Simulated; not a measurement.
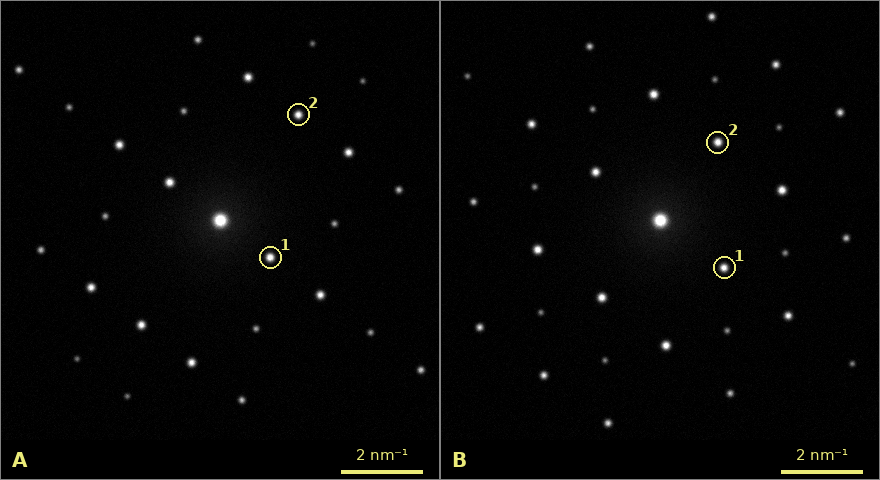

Kinematic electron diffraction patterns (120 kV, B = 0.5 Å², same scale) along [001] of the run's own cell, for the start and the end of one relaxation of CsNa2 with the program, DFT PBE, scalar-relativistic, plane waves, PAW. k mesh 8×8×8. The start is a generated model structure, and the relaxation ends in the nearest stationary point of its symmetry, not necessarily the ground state. Spot 1 is -1 1 0 and spot 2 is -1 -1 0 in both.

Start structure:

```yaml
crystal:
  lattice:
    - [-4.51775, 4.51775, 3.47803]
    - [4.51775, -4.51775, 3.47803]
    - [4.51775, 4.51775, -3.47803]
  atoms:
    - { symbol: Cs, position: [0.75000, 0.75000, 0.00000] }
    - { symbol: Cs, position: [0.25000, 0.25000, 0.00000] }
    - { symbol: Na, position: [0.15850, 0.65850, 0.81700] }
    - { symbol: Na, position: [0.65850, 0.84150, 0.50000] }
    - { symbol: Na, position: [0.84150, 0.34150, 0.18300] }
    - { symbol: Na, position: [0.34150, 0.15850, 0.50000] }
```

Which pattern belongs to the start structure, and which to the relaxed one?

A is the start: its cell gives d(1) = 6.389 Å, d(2) = 3.055 Å and an angle of 90.0°. B is the relaxed structure, with d(1) = 5.004 Å (-21.7 %), d(2) = 4.134 Å (+35.3 %) and 90.0°.

What did the relaxation do to the structure and the energy?

The volume changed by +29.4 % to 61.23 Å³ an atom; with the mean shift removed, the atoms moved by up to 0.18 Å relative to the cell (Na most); the space group stayed I4/mcm (No. 140); the free energy fell by 300 meV an atom. Relaxed cell: a = 8.879 Å, b = 8.879 Å, c = 8.879 Å, α = 133.02°, β = 133.02°, γ = 68.62°.

Timing: the PBE cell relaxation behind this (6 atoms in its input) took 16 min of wall time on one thread of Intel Xeon Platinum 8488C (Sapphire Rapids), with a peak memory of 1 GiB. Launch command: `dft run input.yaml --threads 1 --pin off --max-ram 2560MiB --backend cpu --events-out ev --progress --plain --runs-dir out`. The host was shared, and the program was a development build.
